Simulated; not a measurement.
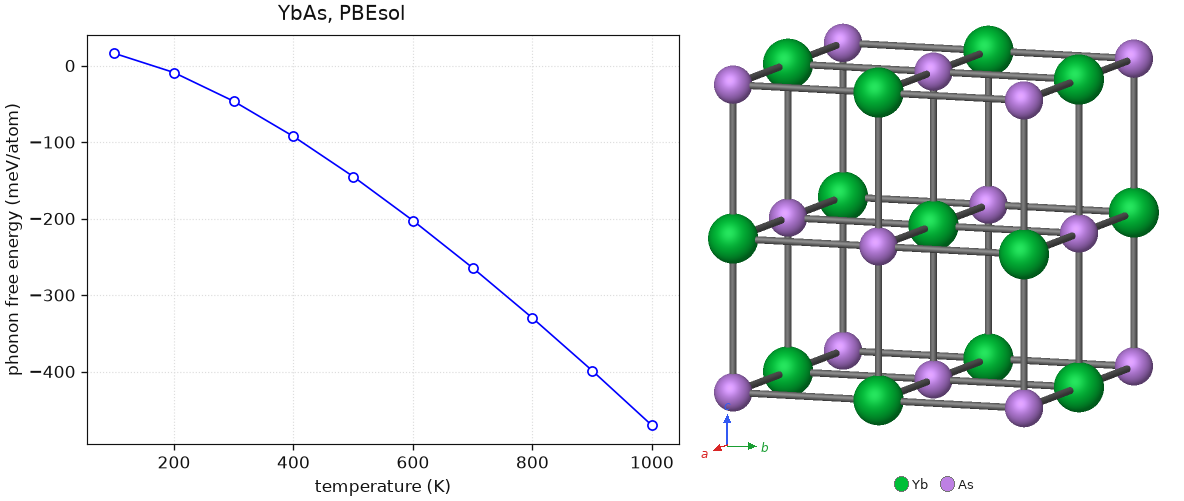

The picture above shows the phonon free energy against temperature for YbAs, space group Fm-3m (No. 225) (cell built by us, not taken from a database). The conventional cell is drawn beside the plot.

Structure:
```yaml
crystal:
  lattice:
    - [0.00000, 2.84759, 2.84759]
    - [2.84759, 0.00000, 2.84759]
    - [2.84759, 2.84759, 0.00000]
  atoms:
    - { symbol: Yb, position: [0.50000, 0.50000, 0.50000] }
    - { symbol: As, position: [0.00000, 0.00000, 0.00000] }
```

Method: plane-wave density functional theory, PAW datasets, Gaussian smearing 0.15 eV: harmonic lattice thermodynamics at fixed volume from displacements in the supercell given; kB is Boltzmann's constant. Level: PBEsol, collinear spin. The state reached is without moments.

```tsv
setting	value
PAW set	soft_2
wave cutoff	420 eV
k mesh of unit cell	10×10×10
supercell	(2, 2, 2)
```

From this curve and the settings, what does the calculation give for the phonon entropy and phonon heat capacity at the same points?

The phonon entropy rises from 1.944 kB/atom at temperature 100 K to 8.468 kB/atom at 1000 K. The phonon heat capacity rises from 2.303 kB/atom at temperature 100 K to 2.991 kB/atom at 1000 K.

```tsv
temperature (K)	phonon entropy (kB/atom)	phonon heat capacity (kB/atom)
100	1.944	2.303
200	3.741	2.796
300	4.899	2.906
400	5.742	2.946
500	6.401	2.966
600	6.943	2.976
700	7.402	2.982
800	7.801	2.986
900	8.153	2.989
1000	8.468	2.991
```

Keep in mind: a metal or a gap under 0.1 eV, low and unstable modes depend on mesh and smearing.

Run time: the PBEsol phonon run behind this took 4 min (wall time) on 4 threads of Arm Neoverse V1, with a peak memory of 2.8 GiB. The command was `dft run input.yaml --threads 4 --pin off --max-ram 8192MiB --backend cpu --events-out ev --progress --plain --runs-dir out`. The host was shared with other jobs. The program was a development build.
